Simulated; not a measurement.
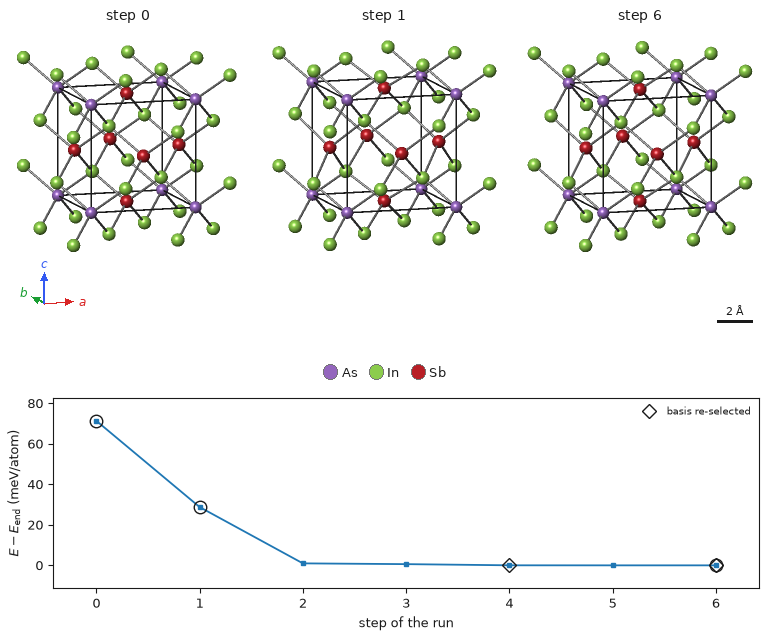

Frames of a relaxation of crystalline In4Sb3As (a generated structure, set up in P-43m), marked on the history of the run. Style: ball-and-stick. Shown: the cell of the calculation, slightly off an axis.

All numbers below come from an electronic-structure code, DFT, PBE, plane waves, PAW. Set-up: plane-wave cutoff 420 eV; k-point mesh 4 × 4 × 4; occupations fermi dirac; smearing width 0.02 eV; no spin polarisation; cell and atoms relaxed; force threshold 0.005 eV/Å.

> What happens along the run?

The largest moves relative to the cell, 0.095 Å, are those of In atoms. As and Sb stay in place. The volume changes by +10.6 %, with a = b = c 6.311 → 6.527 Å (+3.4 %). Near-neighbour distances that change, for instance: In–Sb 2.733 → 2.859 Å. Among the angles between lasting bonds that change: In–Sb–In 109.5° → 113.1°. The space group stays P-43m (No. 215). The energy falls by 71.3 meV per atom in 4 accepted moves (6 points after the start). Largest force component: 0.55 eV/Å at the start, 0.0019 eV/Å at the end. Pressure: 5.35 GPa at the start and −0.01 GPa at the end. The SCF was repeated twice at an unchanged geometry on a basis and grid sized afresh for the cell, which shifted the energy by 0.6 meV per atom at most. Energy changes below include the shifts from bases selected anew. From step 0 to 1: In atoms move most (0.20 Å), volume +14.0 %, energy −42.6 meV per atom. From step 1 to 6: In atoms move most (0.11 Å), volume −2.9 %, energy −28.8 meV per atom.

```csv
step,"E − E(0), meV/atom","largest force component, eV/Å","pressure, GPa","volume, Å³/atom",note
0,0.00,0.5549,5.35,31.421,
1,-42.55,0.5387,-0.96,35.806,
2,-70.35,0.0248,-0.32,35.044,
3,-70.73,0.0050,-0.05,34.800,
4,-71.31,0.0049,-0.06,34.800,"same geometry, new basis"
5,-71.33,0.0019,-0.01,34.751,
6,-71.33,0.0019,-0.01,34.751,"same geometry, new basis"
```

Time and hardware: the PBE relaxation behind this (8 atoms in its input) took 24 s on 4 threads of Arm Neoverse V2, with a peak memory of 0.81 GiB. Command: `dft run input.yaml --threads 4 --pin off --max-ram 6451MiB --backend cpu --events-out ev --progress --plain --runs-dir out`. The host was shared, and the program was a development build.
